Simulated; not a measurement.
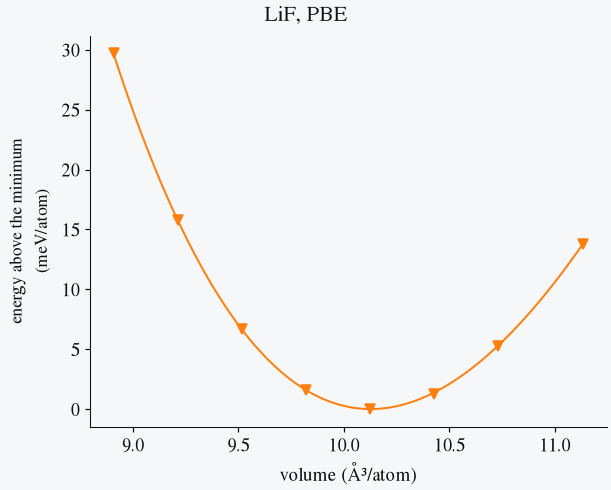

The picture above shows the energy above the minimum against volume for LiF, space group P3_121 (No. 152) (cell built by us, not taken from a database).

Cell as given: a = 4.895 Å, b = 4.895 Å, c = 2.927 Å, α = 90.00°, β = 90.00°, γ = 120.00°; 6 atoms.

Computed with an electronic-structure code: third-order Birch-Murnaghan fit to density functional energies at scaled volumes of the given relaxed cell, shape and atoms relaxed at each volume (as far as symmetry leaves them free); energies count from the fitted minimum; plane waves with PAW datasets, Γ-centred k mesh. Level: PBE, no spin polarisation.

```tsv
setting	value
wave cutoff	420 eV
k mesh	6×6×8
occupations	Gaussian
smearing width	0.02 eV
```

Tabulate the plotted points.

| volume (Å³/atom) | energy above the minimum (meV/atom) |
| --- | --- |
| 8.909 | 29.7 |
| 9.212 | 15.8 |
| 9.516 | 6.7 |
| 9.820 | 1.6 |
| 10.123 | 0.0 |
| 10.427 | 1.3 |
| 10.731 | 5.3 |
| 11.136 | 13.8 |

Wall time of the runs with 6 atoms in the input, where recorded: PBE fixed-volume relaxation (7 runs), 15 to 22 s each; PBE cell relaxation, 19 s. They ran on one thread of Arm Neoverse V2. This isn't a like-for-like benchmark. The hosts were shared with other jobs. The program was a development build.
